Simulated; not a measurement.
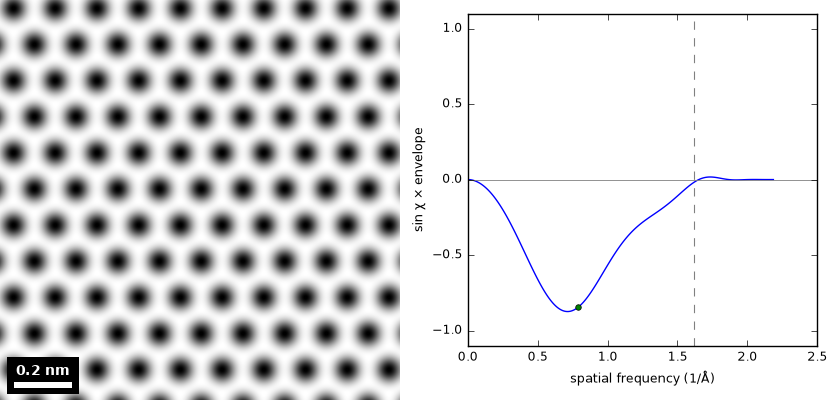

Phase-contrast TEM-like image of Cu (Fm-3m, No. 225) along [111]. Simulated in the weak-phase-object approximation with neutral-atom potentials: 300 kV, Cs = 10 µm, defocus −53 Å (negative is underfocus), defocus spread 15 Å, aperture 1.62 1/Å. Structure used: the end point of a relaxation with DFT r2SCAN, scalar-relativistic, plane waves, PAW; the starting structure was generated, so it need not be a known form of this composition.

The plot gives the contrast transfer function, the aperture (dashed) and the crystal's spatial frequencies that carry visible contrast (dots).

Do the atom columns appear dark or bright, and why?

Dark. With positive Cs and underfocus sin χ is negative over the pass band, so the strongest columns (Cu) come out darker than the background.

What point resolution do these settings give, and which lattice spacings pass?

About 0.6 Å (0.66 |Cs|^(1/4) λ^(3/4) with λ = 0.0197 Å). The spacings that carry visible contrast are {220} at 1.26 Å.

The r2SCAN cell relaxation behind this needed 19 s (wall time) on one thread (processor not recorded). The program was a development build.
